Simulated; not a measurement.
```
Rh
1.0
     2.55089    0.00000    0.00000
     0.00000    2.55089    0.00000
     0.00000    0.00000    2.55089
Rh
1
Direct
  0.00000 0.00000 0.00000
```

Space group Pm-3m; set up as Rh, simple cubic; a generated structure, not necessarily the stable one; computed without spin polarisation.

Method: DFT, revPBE, plane waves (420 eV) with PAW, scalar-relativistic.

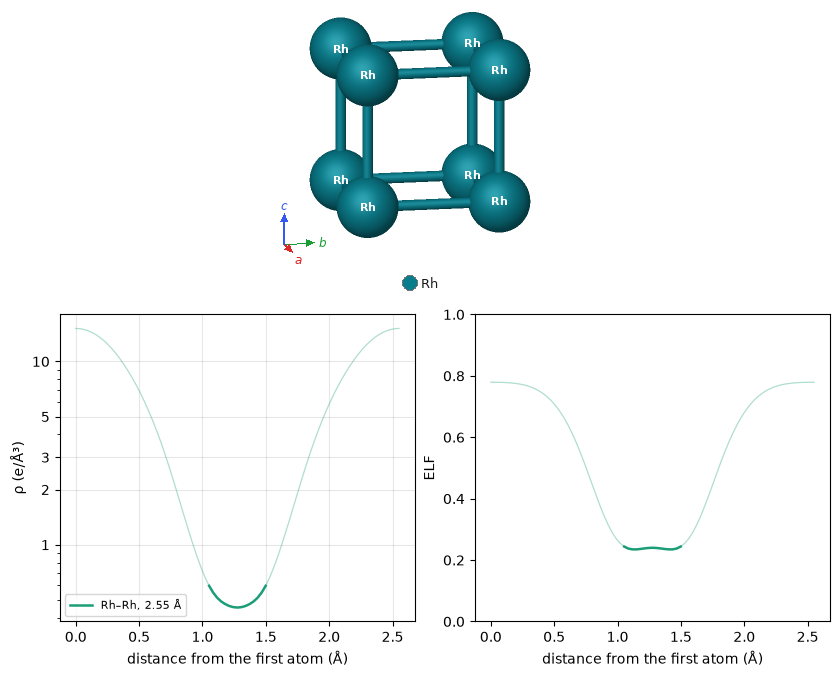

Rh. Valence pseudo-density and electron localisation function along straight lines between neighbouring atoms. Thin, pale parts lie inside the atomic spheres. The structure is drawn too.

In a PAW calculation such maps are meaningful between the atoms, not at the nuclei.

### What can be read from the curves?

Rh–Rh (2.55 Å): the density is about 0.45 e/Å³ at the midpoint; the ELF is about 0.25 at the midpoint (no localised pair shows between them).

The run behind this needed 1.9 s of wall time on 2 threads (processor not recorded). The program was a development build.
